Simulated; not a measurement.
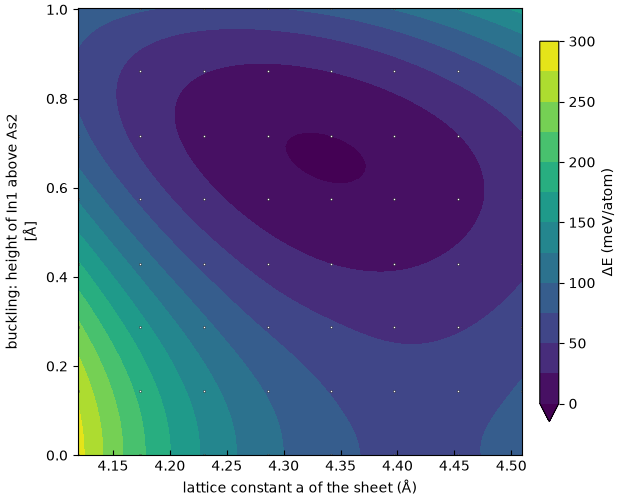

A two-dimensional sheet of InAs of the honeycomb type (2 atoms in the cell). 
- The lattice constant and the buckling of a sheet are varied, nothing relaxed.
- Coordinates scanned: (1) lattice constant a of the sheet (both vectors scaled alike); (2) buckling: height of In1 above As2.
- The grid has 8 × 8 points.
- Points are written as (first, second).
- All energies are given in meV/atom relative to the lowest grid point.
- Theory: DFT PBE+D3(BJ), scalar-relativistic, plane waves, PAW. Settings: cutoff 420 eV, k-mesh 9×9×1, gaussian smearing 0.01 eV, no spin polarisation.

The picture shows filled contours, dots at the grid points. Between grid points the surface is interpolated.

The lowest grid point is at (4.342 Å, 0.717 Å). No other kind of well shows on this grid. The highest grid point, (4.119 Å, 0.000 Å), lies 284 meV/atom above the lowest. Round the minimum the valley is somewhat tilted: raising the first coordinate shifts the best value of the second coordinate downwards (coupling k₁₂/√(k₁₁k₂₂) about 0.4).

The system is changed to a two-dimensional sheet of GaAs of the honeycomb type (2 atoms in the cell); with it change smearing 0.02 eV (before 0.01 eV); the new grid has 8 × 8 points, laid about the new relaxed structure.

What will the new map look like?

Answer. The minimum (interpolated where it lies between grid points) moves from about (4.336 Å, 0.669 Å) to about (4.024 Å, 0.587 Å). The curvature at the minimum changes from about 6.7 to 8.2 eV/Å² along the first coordinate and from about 2.5 to 2.7 eV/Å² along the second coordinate (per cell).

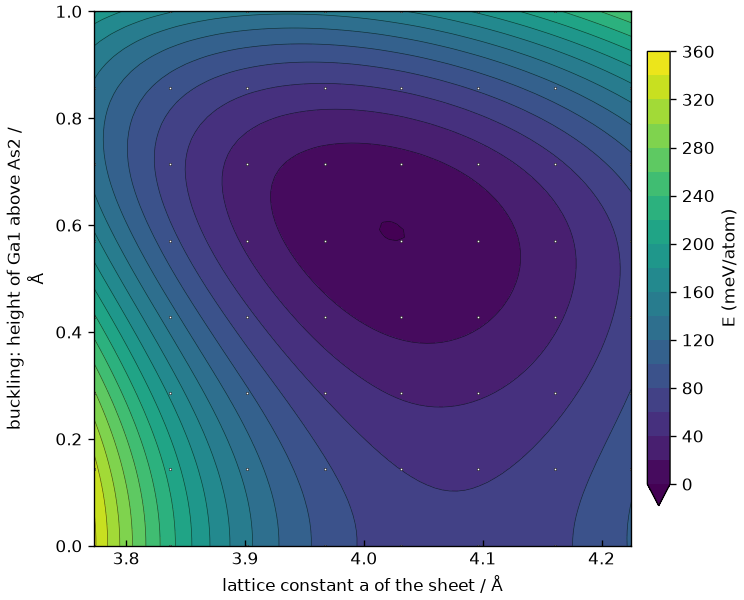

The map after the change, on a colour scale of its own. Drawn: filled contours, dots at the grid points. Between grid points the surface is interpolated.

PAW datasets: the set soft_1.

Timing: of two timed runs behind this (inputs of 2 atoms), the shorter needed 8.5 min of wall time and the longer 11 min, on one thread of Arm Neoverse V2 or Intel Xeon Platinum 8488C (Sapphire Rapids). Launch command: `dft run input.yaml --threads 1 --pin off --max-ram 3072MiB --backend cpu --events-out ev --progress --plain --runs-dir out`. The hosts were shared with other jobs. The program was a development build.
